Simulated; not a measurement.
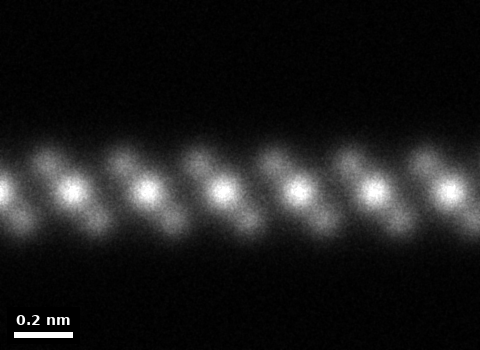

Cross-section of a slab of composition TiO2, seen along a direction in its plane, the normal pointing up. Simulated as the projected potential of neutral atoms (B = 0.3 Å²) blurred by a 0.77 Å probe, the thin-sample limit of integrated differential phase contrast. Shot noise was added. Model: the end point of a relaxation with DFT PBE, scalar-relativistic, plane waves, PAW; the starting structure was generated, so it need not be a known form of this composition.

How many atomic planes does the slab have, and what do they hold from top to bottom?

3 planes (atoms within 0.35 Å in height count as one plane):

```json
{"plane": "1", "content": "O", "depth below the top plane (Å)": "0.0"}
{"plane": "2", "content": "Ti", "depth below the top plane (Å)": "1.0"}
{"plane": "3", "content": "O", "depth below the top plane (Å)": "1.9"}
```

How thick is it, and how does it end on either side?

The outermost planes are 1.9 Å apart. The upper face ends in O and the lower in O, so the sequence of planes is the same from both sides.

A run of the PBE cell relaxation behind this (3 atoms in its input) took 1.3 s of wall time on 4 threads of AMD EPYC 9R45 (Zen 5), with a peak memory of 0.58 GiB. The command was `dft run input.yaml --threads 4 --pin off --max-ram 9216MiB --backend cpu --events-out ev --progress --plain --runs-dir out`. The host was shared, and the program was a development build.
